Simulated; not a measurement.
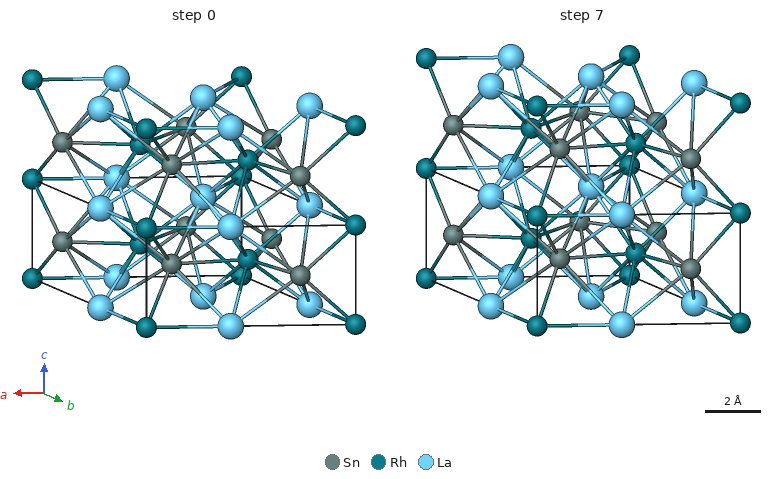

The structure of solid LaSnRh (a generated structure, set up in P-62m) before (left) and after (right) a relaxation, at one scale.

The picture is a ball-and-stick view of the cell of the calculation, repeated 1 × 1 × 2 with one cell outlined, seen from a free direction.

The start is a swapped structure.

Level of theory: DFT, PAW plane waves, r2SCAN. Set-up: plane-wave cutoff 500 eV; k-point mesh 5 × 5 × 9; occupations fermi dirac; smearing width 0.1 eV; no spin polarisation; cell and atoms relaxed; force threshold 0.03 eV/Å; at most 40 steps.

**What changed between the two?**

The largest moves relative to the cell, 0.15 Å, are those of Sn atoms. By element the largest moves are Sn 0.15 Å, La 0.10 Å. Rh stays in place. The volume changes by +4.5 %, with a = b 7.742 → 7.523 Å (−2.8 %), c 3.825 → 4.232 Å (+10.6 %). Some distances before and after: Sn–Sn 3.543 → 3.185 Å, La–Sn 3.345 → 3.453 Å, La–Sn 3.210 → 3.313 Å, La–Rh 3.036 → 3.096 Å. The space group stays P-62m (No. 189). The energy falls by 66.2 meV per atom in 5 accepted moves (7 points after the start). The largest force component goes from 0.51 to 0.00085 eV/Å. The pressure goes from 5.51 to 0.00 GPa. The line search rejected the trial step at point 3 of the run, counted from 0. The SCF was repeated once at an unchanged geometry on a basis and grid sized afresh for the cell, which shifted the energy by 0.4 meV per atom at most.

Cost: the run behind this (9 atoms in its input) needed 7.9 min of wall time on 2 threads of Arm Neoverse V2. The command was `dft run input.yaml --threads 2 --pin off --max-ram 3584MiB --backend cpu --events-out ev --progress --plain --runs-dir out`. The host was shared, so the time is rough. The program was a development build.
